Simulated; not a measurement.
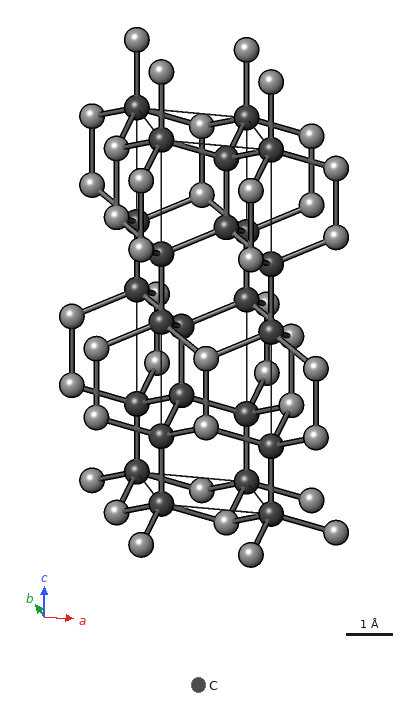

**Figure 1.** The input geometry (ball-and-stick view of the cell of the calculation, seen slightly off an axis; neighbours outside the cell are drawn fainter). Near neighbours in the crystal (not all of them lie inside the picture): C has 4 C at 1.54 to 1.56 Å.

## C: phonon calculation

C (8 atoms in the cell), computed with DFT, PBEsol, plane waves, PAW, no spin polarisation.

The structure was built on a prototype by a generator. The geometry comes from this level: PBEsol.

### Output
```
Engine: dft, aarch64-unknown-linux-gnu
Pseudopotentials: kind: paw
Pseudopotential: C, paw, valence charge 4, recommended cutoff 420 eV (normal), C.paw
Functional definition: PBEsol
  exchange = pbesol_x
  correlation = pbesol_c
Crystal: 8 atoms, lattice volume = 44.926 Å³
Basis set: ecut = 420 eV, 885 PW (Γ), exchange–correlation on 36×36×128 points (8 copies of the dense FFT grid, shifted against one another)
Bands: 24, of which v1, the nominal top of the filled ones, is band 16 counted from 1 (15 counted from 0)
Symmetry: 24 space group operations
k-points: 95 of 324 (irreducible under 2 space group operations, time reversal used)
Non-local potential: C, projectors of the file, l = 0: 2, l = 1: 2, l = 2: 1
PAW form: soft (Blöchl's): semilocal exchange-correlation on the pseudo side does not see the compensation charge
PAW frozen core: C, regenerated for the run's functional, and the local potential with it (the file was generated under x = pbe(κ = 0.804, μ = 0.2195149727645171), c = pbe(β = 0.06672455060314922))
PAW one-centre angular grid: C, 110 points (default); XC on 64 Gauss nodes
Initial density: superposition of atomic densities (neutral atoms: chi_scale 0, normalization atom), corrected by the library's trained network
Initial wavefunctions: pseudopotential atomic-orbital guess
Functional: x = pbesol(κ = 0.804, μ = 0.12345679012345678), c = pbesol(β = 0.046)
SCF iter   1: F=—  HF=-1973.282400 eV  |F-HF|=—  |Δ(HF+E_count)|=         —  Δρ=7.09e-3  dr2=1.80e-2  ethr=1.77e-3  ⟨swp⟩=4.8  Hψ=9841  notcnv=0  defer=539
preconditioner: auto → none  [insulator: Δε(μ)=4.420 eV  Ē_g=17.070 eV  n_scr=6 (ndim 8)  ℏωp=31.3 eV  f_vac=0.000  ε∞_Penn≈4.4]
SCF iter   2: F=—  HF=-1973.276303 eV  |F-HF|=—  |Δ(HF+E_count)|=   6.10e-3  Δρ=2.68e-3  dr2=2.35e-3  ethr=5.63e-5  ⟨swp⟩=2.8  Hψ=4716  notcnv=0  defer=568
SCF iter   3: F=—  HF=-1973.275870 eV  |F-HF|=—  |Δ(HF+E_count)|=   4.33e-4  Δρ=1.01e-3  dr2=7.85e-4  ethr=7.34e-6  ⟨swp⟩=2.1  Hψ=3530  notcnv=0  defer=568
SCF iter   4: F=—  HF=-1973.275656 eV  |F-HF|=—  |Δ(HF+E_count)|=   2.14e-4  Δρ=2.56e-4  dr2=9.35e-6  ethr=2.45e-6  ⟨swp⟩=2.0  Hψ=3243  notcnv=0  defer=568
SCF iter   5: F=—  HF=-1973.275660 eV  |F-HF|=—  |Δ(HF+E_count)|=   3.38e-6  Δρ=7.01e-5  dr2=6.55e-7  ethr=2.92e-8  ⟨swp⟩=2.2  Hψ=3500  notcnv=0  defer=231
SCF iter   6: F=—  HF=-1973.275662 eV  |F-HF|=—  |Δ(HF+E_count)|=   2.24e-6  Δρ=4.48e-6  dr2=4.25e-9  ethr=2.05e-9  ⟨swp⟩=2.8  Hψ=3756  notcnv=0  defer=224
SCF iter   7: F=—  HF=-1973.275662 eV  |F-HF|=—  |Δ(HF+E_count)|=   1.97e-9  Δρ=7.71e-7  dr2=2.85e-10  ethr=1.33e-11  ⟨swp⟩=2.2  Hψ=3341  notcnv=0  defer=224
SCF iter   8: F=-1973.275662 eV  HF=-1973.275662 eV  |F-HF|=3.64e-12  |Δ(HF+E_count)|=  5.50e-11  Δρ=1.08e-7  dr2=4.72e-12  ethr=1.00e-12  ⟨swp⟩=12.2  Hψ=12264  notcnv=0
SCF 1 converged in 8 iterations: F = -1973.275662 eV  dr2 = 4.72e-12
  greatest PAW one-centre occupation: 0.644 electrons in one spin orbital (limit 2), on the C atom at site 6 (counted from 0), in its partial waves of l = 0
NSCF: frozen V_eff on 4 k-points
DFPT response loops at Γ: preconditioner auto → Resta (q_TF=auto, 2.578 Å⁻¹)  ε∞=3.7 (no band partly filled); β = 1.00, the filter's whole step (`scf.mixing.beta` (0.50) is not read by the response loops at its default; to damp them type it under 1.00, their step now; it binds the ground state too); Broyden in place of MSR1
── the response to a field inside a basis, on 10×10×4 k-points: an SCF that follows is theirs, and a resumed run solves both again ──
Bands: 17, of which v1, the nominal top of the filled ones, is band 16 counted from 1 (15 counted from 0)
k-points: 60 of 400 (irreducible under 8 space group operations)
Initial density: handed on by an earlier stage of this run
Initial wavefunctions: pseudopotential atomic-orbital guess (no wavefunctions were taken with the density)
Eigensolver: Dense (60 Hₖ)
SCF iter   1: F=—  HF=-1973.269812 eV  |F-HF|=—  |Δ(HF+E_count)|=         —  Δρ=4.40e-4  dr2=1.51e-5  ethr=1.00e-1
preconditioner: auto → none  [insulator: Δε(μ)=4.634 eV  Ē_g=14.639 eV  n_scr=6 (ndim 8)  ℏωp=31.3 eV  f_vac=0.000  ε∞_Penn≈5.6]
SCF iter   2: F=—  HF=-1973.269817 eV  |F-HF|=—  |Δ(HF+E_count)|=   4.74e-6  Δρ=2.13e-4  dr2=3.24e-6  ethr=4.71e-8
SCF iter   3: F=—  HF=-1973.269819 eV  |F-HF|=—  |Δ(HF+E_count)|=   2.20e-6  Δρ=1.67e-5  dr2=1.13e-7  ethr=1.01e-8
SCF iter   4: F=-1973.269819 eV  HF=-1973.269819 eV  |F-HF|=6.10e-8  |Δ(HF+E_count)|=   1.58e-9  Δρ=9.98e-6  dr2=7.10e-8  ethr=3.53e-10
SCF 1 converged in 4 iterations: F = -1973.269819 eV  dr2 = 7.10e-8
  greatest PAW one-centre occupation: 0.645 electrons in one spin orbital (limit 2), on the C atom at site 4 (counted from 0), in its partial waves of l = 0
DFPT response loops at Γ: preconditioner auto → Resta (q_TF=auto, 2.578 Å⁻¹)  ε∞=3.6 (no band partly filled); β = 1.00, the filter's whole step (`scf.mixing.beta` (0.50) is not read by the response loops at its default; to damp them type it under 1.00, their step now; it binds the ground state too); Broyden in place of MSR1
SCF converged after 8 iterations
Free energy (F): -1973.275662 eV
Harris-Foulkes:  -1973.275662 eV  (|F-HF|=3.64e-12)
Internal energy: -1973.275662 eV  (E = F + TS)
E sigma→0 (E₀):  -1973.275662 eV
Fermi energy:    13.606571 eV
--- Per-component energies (eV) ---
  E_band       = 140.815637
  E_kinetic    = 738.371622
  E_local      = -485.529682  (includes V_loc(G=0)·N_el)
  E_nonlocal   = 214.085539
  E_hartree    = 105.566132
  E_xc         = -387.666724
  E_vxc        = -482.765035  (∫ρ·V_xc dr)
  E_paw        = -762.846544  (= ΣΔE_a)
  E_vpaw       = -54.479126  (= ΣTr[D̂ρ^β])
  E_aug_tail   = 0.000068  (compensation charges beyond the density's cutoff)
  E_ewald      = -1395.424878
  E_core_change = 0.168804  (= ΣΔE_core)
  E_smearing   = -0.000000  (= −TS)
  E_closure    = 0.000000  (closes the sum)
  Σ components = -1973.275662   (vs F -1973.275662, Δ=0.00e0)
--- Band table (eV; the first three rows and the last of 95) ---
  k-point 0: bands = ["-8.1996", "-6.5414", "-6.4369", "-2.4187", "-0.1248", "6.6663", "6.7573", "10.6246", "10.6246", "11.7350", "11.7350", "11.8474", "11.8474", "13.3687", "13.6066", "13.6066", "18.8783", "18.8783", "19.0499", "20.6994", "20.6994", "21.2696", "21.5346", "21.5346"]
  k-point 1: bands = ["-8.0918", "-7.2346", "-5.5443", "-3.2048", "0.8419", "4.5925", "8.8690", "10.7022", "10.7022", "11.3000", "11.3000", "12.3630", "12.3630", "12.6310", "13.4158", "13.4158", "19.1029", "19.1029", "19.4851", "20.3074", "20.3074", "20.9771", "21.8254", "21.8254"]
  k-point 2: bands = ["-7.7693", "-7.7693", "-4.4243", "-4.4243", "2.5981", "2.5981", "10.9316", "10.9316", "10.9316", "10.9316", "10.9335", "10.9335", "12.9441", "12.9441", "12.9441", "12.9441", "19.6569", "19.6569", "19.6569", "19.6569", "20.3022", "20.3022", "22.0933", "22.0933"]
  k-point 94: bands = ["-4.1732", "-4.1732", "-1.0449", "-1.0449", "2.8249", "2.8249", "4.5824", "4.5824", "5.7154", "5.7154", "6.5345", "6.5345", "7.5532", "7.5532", "10.1537", "10.1537", "20.0922", "20.0922", "21.0790", "21.0790", "23.4573", "23.4573", "24.5421", "24.5421"]
--- Phonons (Γ-DFPT): 4 representative perturbations + reference, on 95 of 324 k-points (Σ response iterations 12) ---
  k mesh reduced under 2 symmetry operations, with k and −k counted as one. Each operation leaves every solved perturbation unchanged. A smaller set is not considered because the run solves the response to a homogeneous field
  ASR residual: 4.878e-5 → 0.000e0 eV/Å²; symmetrization residual: 1.902e-6 eV/Å²
  ASR residual per site (eV/Å²): 2.59e-5 4.88e-5 2.59e-5 4.88e-5 2.59e-5 4.88e-5 2.59e-5 4.88e-5
  Γ frequencies (cm⁻¹): 0.00 0.00 0.00 388.75 388.75 407.37 407.37 532.01 532.01 699.00 708.95 1058.16 1210.78 1210.78 1244.90 1246.59 1246.59 1259.15 1259.15 1288.09 1294.68 1308.03 1308.03 1315.99
  ε∞ (high-frequency dielectric tensor):
        5.780510     0.000000     0.000000
       -0.000000     5.780510     0.000000
        0.000000     0.000000     6.000914
  ε⁰ (static dielectric tensor: ions relaxed, cell fixed):
        5.780655     0.000000     0.000000
       -0.000000     5.780655    -0.000000
        0.000000    -0.000000     6.000914
  ε⁰ − ε∞ (ionic part):
        0.000146     0.000000     0.000000
        0.000000     0.000146    -0.000000
        0.000000    -0.000000     0.000000
  softest optical mode at Γ: 388.75 cm⁻¹; the repairs (sum rule, projections) moved no ω² at Γ by more than (1.46 cm⁻¹)²
  Born effective charges Z* (e; rows j = field, columns β = displacement):
    site 0:
         0.01710    0.00000   -0.00000
         0.00000    0.01710   -0.00000
         0.00000   -0.00000   -0.00034
    site 1:
        -0.01710    0.00000    0.00000
        -0.00000   -0.01710   -0.00000
        -0.00000    0.00000    0.00034
    site 2:
         0.01710    0.00000   -0.00000
         0.00000    0.01710    0.00000
        -0.00000    0.00000   -0.00034
    site 3:
        -0.01710   -0.00000    0.00000
        -0.00000   -0.01710    0.00000
        -0.00000   -0.00000    0.00034
    site 4:
         0.01710    0.00000   -0.00000
         0.00000    0.01710   -0.00000
        -0.00000   -0.00000   -0.00034
    site 5:
        -0.01710   -0.00000    0.00000
         0.00000   -0.01710    0.00000
        -0.00000   -0.00000    0.00034
    site 6:
         0.01710    0.00000   -0.00000
         0.00000    0.01710    0.00000
        -0.00000    0.00000   -0.00034
    site 7:
        -0.01710   -0.00000   -0.00000
        -0.00000   -0.01710   -0.00000
         0.00000    0.00000    0.00034
  Z* charge neutrality: 4.367e-3 e pre-enforcement
  solved inside a basis spanned on kpoints, on 10×10×4 k-points, its susceptibility summed on 14×14×4: ε∞ is read to err by 2.3e-2, Z* by 5.3e-3 e (field_mesh: kpoints solves on kpoints); Z* is corrected for what the basis lacks
  optical modes at Γ without the LO–TO term, one row a degenerate level:
      ω (cm⁻¹)  modes    IR ((D/Å)²/amu)
        388.75      2             0.0000
        407.37      2             0.0000
        532.01      2             0.0000
        699.00      1             0.0000
        708.95      1             0.0000
       1058.16      1             0.0000
       1210.78      2             0.0090
       1244.90      1             0.0000
       1246.59      2             0.0000
       1259.15      2             0.0000
       1288.09      1             0.0000
       1294.68      1             0.0000
       1308.03      2             0.0000
       1315.99      1             0.0000
  optical modes at Γ + LO–TO along q̂ = [1.0000, 0.0000, 0.0000]:
      ω (cm⁻¹)  modes    IR ((D/Å)²/amu)
        388.75      2             0.0000
        407.37      2             0.0000
        532.01      2             0.0000
        699.00      1             0.0000
        708.95      1             0.0000
       1058.16      1             0.0000
       1210.78      1             0.0045
       1210.80      1             0.0045
       1244.90      1             0.0000
       1246.59      2             0.0000
       1259.15      2             0.0000
       1288.09      1             0.0000
       1294.68      1             0.0000
       1308.03      2             0.0000
       1315.99      1             0.0000
  optical modes at Γ + LO–TO along q̂ = [0.0000, 1.0000, 0.0000]:
      ω (cm⁻¹)  modes    IR ((D/Å)²/amu)
        388.75      2             0.0000
        407.37      2             0.0000
        532.01      2             0.0000
        699.00      1             0.0000
        708.95      1             0.0000
       1058.16      1             0.0000
       1210.78      1             0.0045
       1210.80      1             0.0045
       1244.90      1             0.0000
       1246.59      2             0.0000
       1259.15      2             0.0000
       1288.09      1             0.0000
       1294.68      1             0.0000
       1308.03      2             0.0000
       1315.99      1             0.0000
  optical modes at Γ + LO–TO along q̂ = [0.0000, 0.0000, 1.0000]:
      ω (cm⁻¹)  modes    IR ((D/Å)²/amu)
        388.75      2             0.0000
        407.37      2             0.0000
        532.01      2             0.0000
        699.00      1             0.0000
        708.95      1             0.0000
       1058.16      1             0.0000
       1210.78      2             0.0090
       1244.90      1             0.0000
       1246.59      2             0.0000
       1259.15      2             0.0000
       1288.09      1             0.0000
       1294.68      1             0.0000
       1308.03      2             0.0000
       1315.99      1             0.0000
--- Phonons (arbitrary-q DFPT): 1 explicit q-point ---
  q = [0, 0, 0] (of the zone-centre solve; hermiticity 3.83e-8, symmetrization 2.98e-8): -0.00 0.00 0.00 388.75 388.75 407.37 407.37 532.01 532.01 699.00 708.95 1058.16 1210.78 1210.78 1244.90 1246.59 1246.59 1259.15 1259.15 1288.09 1294.68 1308.03 1308.03 1315.99
  sum rule: each row above includes the acoustic sum rule's correction from the zone centre's row sums; it moved no ω² by more than (1.05 cm⁻¹)²
```

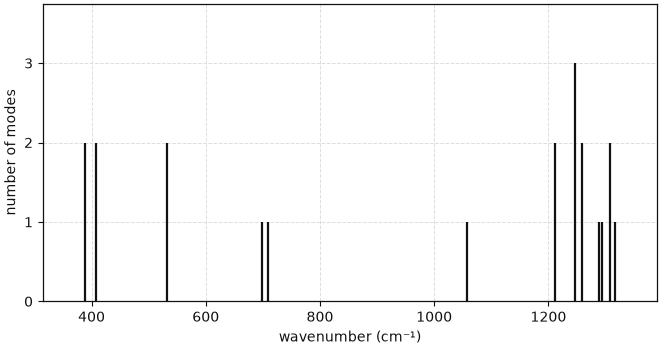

**Figure 2.** Optical phonons at the zone centre (no LO–TO term); neighbouring modes closer than 4 cm⁻¹ are counted in one stick. 21 modes from 389 to 1316 cm⁻¹, none imaginary.

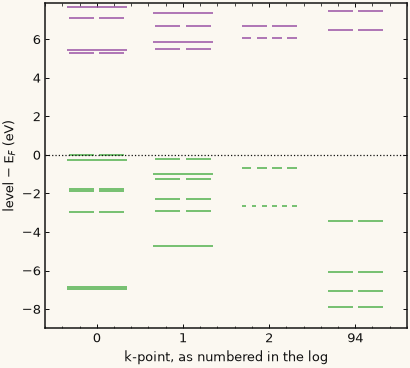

**Figure 3.** Kohn–Sham levels near the Fermi level (dotted) at the few k-points that the log prints; levels within 0.02 eV of each other stand side by side. Among these points the highest filled and lowest empty levels are 5.27 eV apart; the gap on the full mesh, 4.45 eV, has an edge at a point that isn't printed.

The run was set up as follows.

### Input file
```yaml
crystal:
  lattice:
    - [2.5053737401, 0.0, 0.0]
    - [-1.2526868701, 2.1697173049, 0.0]
    - [0.0, 0.0, 8.2646229968]
  atoms:
    - { symbol: C, position: [0.0, 0.0, 0.0007994455] }
    - { symbol: C, position: [0.3333333333, 0.6666666667, 0.2492930545] }
    - { symbol: C, position: [0.0, 0.0, 0.5007994455] }
    - { symbol: C, position: [0.6666666667, 0.3333333333, 0.7492930545] }
    - { symbol: C, position: [0.0, 0.0, 0.1867005545] }
    - { symbol: C, position: [0.3333333333, 0.6666666667, 0.4382069455] }
    - { symbol: C, position: [0.0, 0.0, 0.6867005545] }
    - { symbol: C, position: [0.6666666667, 0.3333333333, 0.9382069455] }
kpoints:
  mp_grid: { grid: [9, 9, 4] }
hamiltonian:
  xc: pbesol
scf:
  occupations: { method: fixed }
phonons:
  method: dfpt
  dielectric: true
  qpoints: [[0, 0, 0]]
  rigid_motions: translations
```

Launch command:
```bash
dft run input.yaml --threads 4 --pin off --max-ram 7372MiB --backend cpu --events-out ev --progress --plain --runs-dir out
```

### Key numbers

| quantity | value |
| --- | --- |
| outcome | converged |
| space group (tolerance 0.01 Å) | P6₃/mmc (194) |
| electrons treated | 32 |
| free energy | −1973.2757 eV |
| Fermi energy | 13.607 eV |
| gap on the k-point mesh | 4.45 eV |
| ε∞ (xx, yy, zz) | 5.78, 5.78, 6.00 |
| Born charges (mean of the diagonal) | C1 (0.01 e); C2 (−0.01 e); C3 (0.01 e); C4 (−0.01 e); C5 (0.01 e); C6 (−0.01 e), among others |
| hardware | 4 threads of Arm Neoverse V1, 24 GiB of memory available, shared host |
| wall time | 41 s (CPU time 2.6 min) |
| peak memory | 0.85 GiB |
